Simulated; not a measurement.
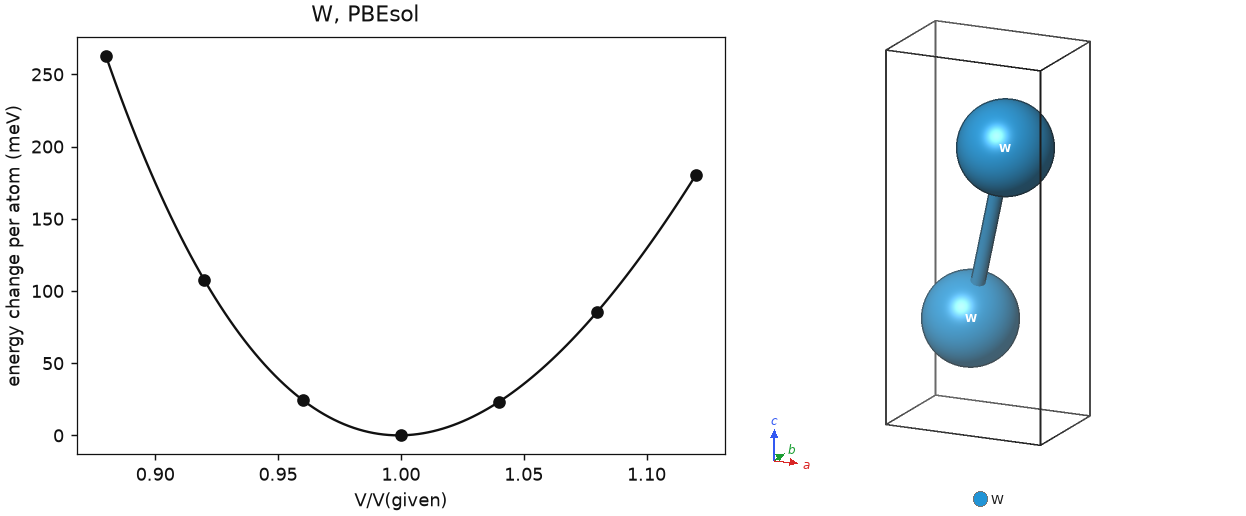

The plot gives the computed energy change per atom against V/V(given) for W, space group P6_3/mmc (No. 194). The conventional cell is drawn beside the plot.

Cell as given: a = 2.753 Å, b = 2.753 Å, c = 4.892 Å, α = 90.00°, β = 90.00°, γ = 120.00°; 2 atoms.

Calculation: plane-wave DFT, scalar-relativistic PAW made under PBE with cores redone for the functional, no dispersion; the given relaxed cell is scaled uniformly, energy at zero smearing counts from the unscaled cell, pressure at the given Fermi-Dirac smearing is positive in compression. Level: PBEsol, no spin polarisation.

wave cutoff 420 eV; smearing width 0.1 eV; k mesh 15×15×7.

V(given) is 16.05 Å³/atom.

This calculation gives: equilibrium volume 16.04 Å³/atom and bulk modulus 298 GPa.

Now the level changes from PBEsol to RPBE, each curve being scaled from that level's own relaxed cell. How do these quantities change?

The equilibrium volume rises from 16.04 to 16.74 Å³/atom (+4.4 %) and the bulk modulus falls from 298 to 270 GPa (−9.4 %).

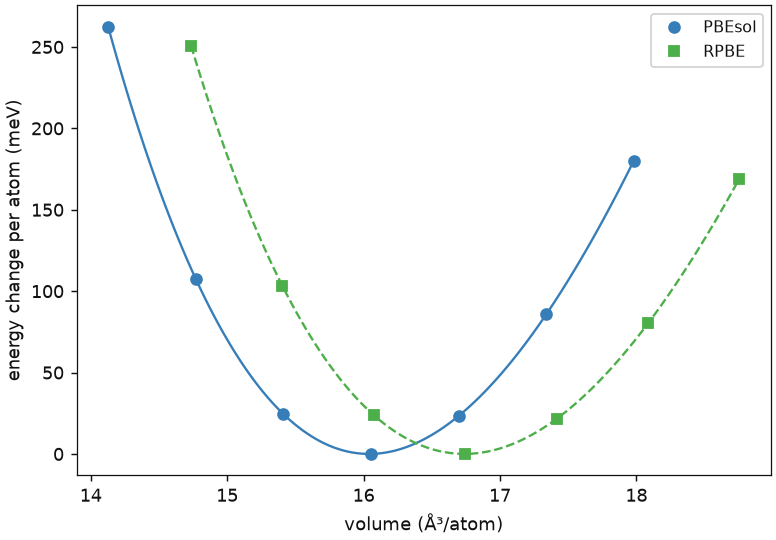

The two results together.

V0 and the bulk modulus come from third-order Birch–Murnaghan fits.

Wall-clock times with 2 atoms in the input: RPBE equation of state (7 runs), 1.3 to 2.2 s each on 2 threads (processor not recorded); PBEsol equation of state (7 runs), 1.3 to 2.3 s each on 2 threads of Arm Neoverse V1. This isn't a like-for-like benchmark. Some hosts were shared, and the program was a development build.
